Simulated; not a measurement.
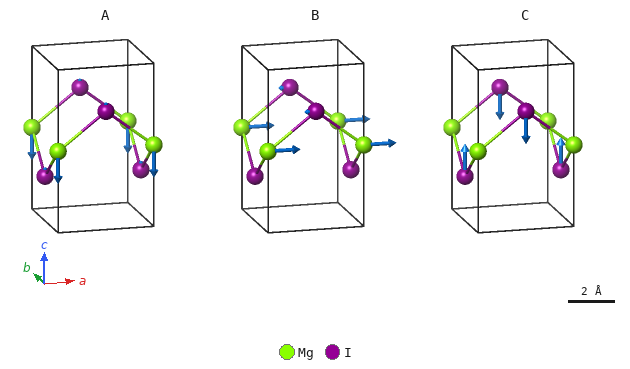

Three optical modes of solid MgI2 (a generated structure) at the zone centre, in no order (one member of each degenerate set). Displacements are drawn as blue arrows; their common scale and sign are arbitrary. The picture is a ball-and-stick view of the cell of the calculation, seen slightly off an axis.

Method: DFT PBE, scalar-relativistic, plane waves, PAW. Set-up: plane-wave cutoff 420 eV; k-point mesh 6 × 6 × 4; occupations fixed; no spin polarisation.

Frequencies are those without the non-analytic (LO–TO) term.

### Rank the modes by frequency, softest first.

C (94 cm⁻¹), B (207 cm⁻¹), A (290 cm⁻¹). C, A₁: The Mg atoms stay at rest; all motion is along c; atoms of one kind move against one another, with no net shift of their sublattice. B, E: All motion is along a; it stretches short I–Mg bonds (2.77 Å); the kinetic energy is shared as Mg 84 %, I 16 %. A, B₂: The Mg sublattice moves against the I sublattice, along c; the kinetic energy is shared as Mg 91 %, I 9 %.

Cost: the PBE phonon run behind this took 8.2 min (wall time) on one thread of Arm Neoverse V1, with a peak memory of 1.3 GiB. The command was `dft run input.yaml --threads 1 --pin off --max-ram 2048MiB --backend cpu --events-out ev --progress --plain --runs-dir out`. The host was shared, and the program was a development build.
